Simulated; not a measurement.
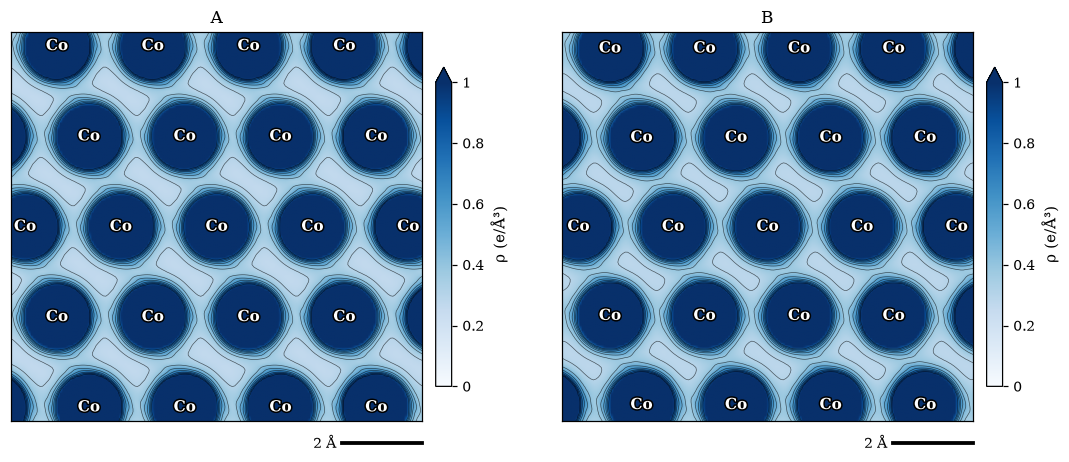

Co. The valence electron density of two cells that differ in size, on the (001) plane of each (indices in the axes of the calculation cell), at one length scale and on one colour scale: A has 10.6 Å³ an atom and B 10.2.

Computed with an electronic-structure code, DFT, r2SCAN, plane waves (500 eV) with PAW, scalar-relativistic.

The larger cell:

```xyz
1
Lattice="-1.3831 1.3831 1.3831 1.3831 -1.3831 1.3831 1.3831 1.3831 -1.3831" Properties=species:S:1:pos:R:3 pbc="T T T"
Co    0.0000    0.0000    0.0000
```

The smaller cell: a = 2.364 Å, b = 2.364 Å, c = 2.364 Å, α = 109.47°, β = 109.47°, γ = 109.47°.

Q: What does the compression do to the bonding and the properties?

A: From the larger cell to the smaller, the shortest Co–Co contact goes from 2.40 to 2.36 Å, and the density at its midpoint from 0.34 to 0.37 e/Å³; the pressure goes from −10 to 0.0 GPa.

Cost: of two timed runs behind this (r2SCAN equation of state), the shorter needed 6 s of wall time and the longer 9.8 s, on one thread of Intel Xeon Platinum 8259CL (Skylake/Cascade Lake). The hosts were shared with other jobs. The program was a development build.
